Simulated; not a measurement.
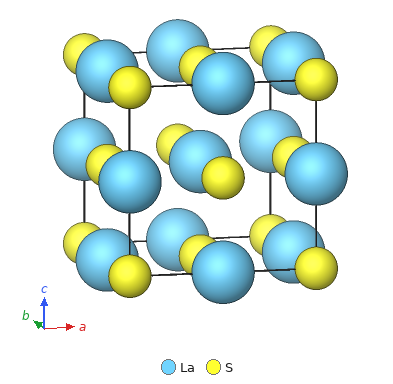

We look at a spheres-only model of the crystal slightly off an axis. Lines trace the edges of the conventional unit cell.

The lattice constants are a = 5.872 Å, b = 5.872 Å, c = 5.872 Å, α = 90.00°, β = 90.00°, γ = 90.00°.

Question: Which compound is drawn?

Answer: LaS. The cell holds 4 La, 4 S, counting shared atoms by their share.

Question: Lattice type?

Answer: Face-centred cubic.

Question: Name the space group.

Answer: Fm-3m (No. 225), with La on 4b and S on 4a.

Question: Which known structure type is this?

Answer: Rock salt (NaCl type).

The cell started as a structure type known for this compound. Earlier steps of the study may have refined or changed the cell and positions. A calculation with the program used it as input.

Time and hardware: the PBE single point with spin-orbit coupling behind this (2 atoms in its input) took 1.6 s of wall time on 4 threads of AMD EPYC 9B45 (Zen 5), with a peak memory of 0.63 GiB. The host was shared with other jobs. The program was a development build.
